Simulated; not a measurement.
Input file:

```
crystal:
  lattice:
    - [3.1417751843, 0.0, 0.0]
    - [-1.5708875922, 2.7208571226, 0.0]
    - [0.0, 0.0, 17.9549312021]
  atoms:
    - { symbol: Mn, position: [0.0, 0.0, 0.0], spin: 4.44 }
    - { symbol: O, position: [0.6666666667, 0.3333333333, 0.0714285714], spin: 0.25 }
    - { symbol: Mn, position: [0.3333333333, 0.6666666667, 0.1428571429], spin: 4.44 }
    - { symbol: O, position: [0.0, 0.0, 0.2142857143], spin: 0.25 }
    - { symbol: Mn, position: [0.6666666667, 0.3333333333, 0.2857142857], spin: 4.44 }
    - { symbol: O, position: [0.0, 0.0, 0.3571428571], spin: 0.25 }
    - { symbol: Mn, position: [0.3333333333, 0.6666666667, 0.4285714286], spin: 4.44 }
    - { symbol: O, position: [0.6666666667, 0.3333333333, 0.5], spin: 0.25 }
    - { symbol: Mn, position: [0.0, 0.0, 0.5714285714], spin: 4.44 }
    - { symbol: O, position: [0.3333333333, 0.6666666667, 0.6428571429], spin: 0.25 }
    - { symbol: Mn, position: [0.6666666667, 0.3333333333, 0.7142857143], spin: 4.44 }
    - { symbol: O, position: [0.0, 0.0, 0.7857142857], spin: 0.25 }
    - { symbol: Mn, position: [0.3333333333, 0.6666666667, 0.8571428571], spin: 4.44 }
    - { symbol: O, position: [0.6666666667, 0.3333333333, 0.9285714286], spin: 0.25 }
basis:
  ecutwfc: 420
kpoints:
  mp_grid: { grid: [15, 15, 3] }
hamiltonian:
  xc: pbe
scf:
  occupations: { method: gaussian, width: 0.1 }
  lower_state_search: "off"
output:
  forces: true
  stress: true
  eigenvalues: true
  populations: true
  write_density: true
  write_potential: true
  elf: true
  volumetric_format: npy
magnetization:
  spin_polarized: true
relax:
  adjacent_minimum: "off"
  f_tol: 0.01
  max_steps: 45
  cell: { stress_tol: 0.05 }
```

Launched as:

```sh
dft run input.yaml --threads 2 --pin off --max-ram 4096MiB --backend cpu --events-out ev --progress --plain --runs-dir out
```

Below, planes, directions and counts refer to the conventional cell (a = 3.11 Å, b = 3.11 Å, c = 18.27 Å, α = 90.00°, β = 90.00°, γ = 120.00°).

The fields are those of the relaxed geometry.

Space group P-3m1; a generated structure, not necessarily the stable one; spin-polarised.

These are results of an electronic-structure code, DFT PBE, scalar-relativistic, plane waves, PAW, not measurements.

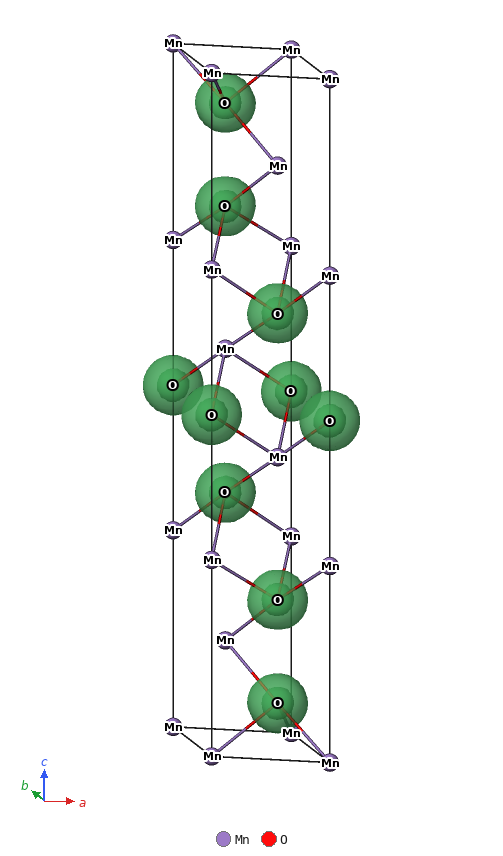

MnO. Isosurface of the ELF at 0.75 (green), seen slightly off an axis. Only the valence region is drawn (cores and ρ < 0.01 e/Å³ removed). Sticks mark near contacts.

In a PAW calculation such maps are meaningful between the atoms, not at the nuclei.

### Where are the electrons localised?

The surface consists of seven regions wrapped around O (the valence shell of each), counted in one cell of 14 atoms. Any copies at cell faces, edges or corners count once.

Values along some short contacts:
Mn–O (2.17 Å): the ELF peaks at about 0.80 in the valence shell of O, 0.6 Å from its nucleus, and is about 0.15 at the midpoint: no localised pair shows between them. Mn–O (2.24 Å): the ELF peaks at about 0.80 in the valence shell of O, 0.6 Å from its nucleus, and is about 0.15 at the midpoint: no shared electron pair shows on this line.

### Metal or insulator at this level of theory?

It has no gap at the Fermi level in this calculation; for some compounds with open d or f shells that is a failure of the functional, or of the magnetic order tried, and not a property.

Time and hardware: the PBE cell relaxation behind this (14 atoms in its input) took 7.8 min of wall time on 2 threads of Intel Xeon 6975P-C (Granite Rapids), with a peak memory of 1.7 GiB. The host was shared, and the program was a development build.
